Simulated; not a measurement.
```xyz
27
Lattice="3.6723 0.0000 0.0000 -1.8362 3.1803 0.0000 0.0000 0.0000 44.1347" Properties=species:S:1:pos:R:3 pbc="T T T"
S     0.0000    0.0000   26.7898
S     0.0000    2.1202   12.0783
S     1.8362    1.0601   41.5012
S     0.0000    0.0000   20.6992
S     0.0000    2.1202    5.9878
S     1.8362    1.0601   35.4106
S     0.0000    0.0000   32.8362
S     1.8362    1.0601    3.4129
S     0.0000    2.1202   18.1248
S     0.0000    0.0000    0.2207
S     1.8362    1.0601   14.9321
S     0.0000    2.1202   29.6440
S     0.0000    0.0000   38.3089
S     1.8362    1.0601    8.8856
S     0.0000    2.1202   23.5975
Ga    0.0000    0.0000    4.6783
Ga    1.8362    1.0601   19.3897
Ga    0.0000    2.1202   34.1016
Ga    0.0000    0.0000   40.6481
Ga    1.8362    1.0601   11.2248
Ga    0.0000    2.1202   25.9366
Mn    0.0000    0.0000   30.4971
Mn    1.8362    1.0601    1.0738
Mn    0.0000    2.1202   15.7857
Mn    0.0000    0.0000   22.9942
Mn    0.0000    2.1202    8.2828
Mn    1.8362    1.0601   37.7056
```

Space group R3m; built by placing these elements on a known structure type; not relaxed (largest force 1.3 eV/Å); computed pressure about 6 GPa in this cell; not the lowest SCF solution found, which lies 2 meV/atom lower; site moments Mn: +3.6 μB (×3) and +3.2 μB (×3) in one cell of 27 atoms, with smaller moments on S (up to +0.06 μB) (parallel moments (a ferromagnetic arrangement) in this solution); spin-polarised.

Computed with an electronic-structure code, DFT, PAW plane waves, PBE.

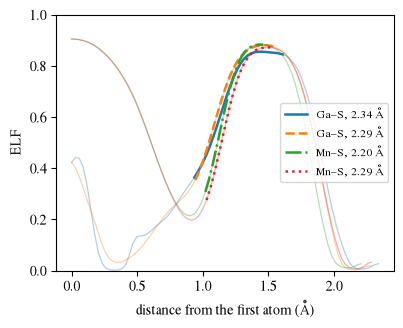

Mn$_{2}$Ga$_{2}$S$_{5}$. Electron localisation function along straight lines between neighbouring atoms. Thin, pale parts lie inside the atomic spheres.

Core electrons are frozen (PAW), and the valence fields are smoothed inside the atomic spheres.

Question: What can be read from the curves?

Answer: Ga–S (2.34 Å): the ELF peaks at about 0.85 in the valence shell of S, 0.9 Å from its nucleus, and is about 0.65 at the midpoint.
Ga–S (2.29 Å): the ELF peaks at about 0.90 in the valence shell of S, 0.8 Å from its nucleus, and is about 0.65 at the midpoint.
Mn–S (2.20 Å): the ELF peaks at about 0.90 in the valence shell of S, 0.8 Å from its nucleus, and is about 0.50 at the midpoint.
Mn–S (2.29 Å): the ELF peaks at about 0.85 in the valence shell of S, 0.8 Å from its nucleus, and is about 0.50 at the midpoint.

Cost: the run behind this (9 atoms in its input) took 93 s (wall time) on 2 threads (processor not recorded). The program was a development build.
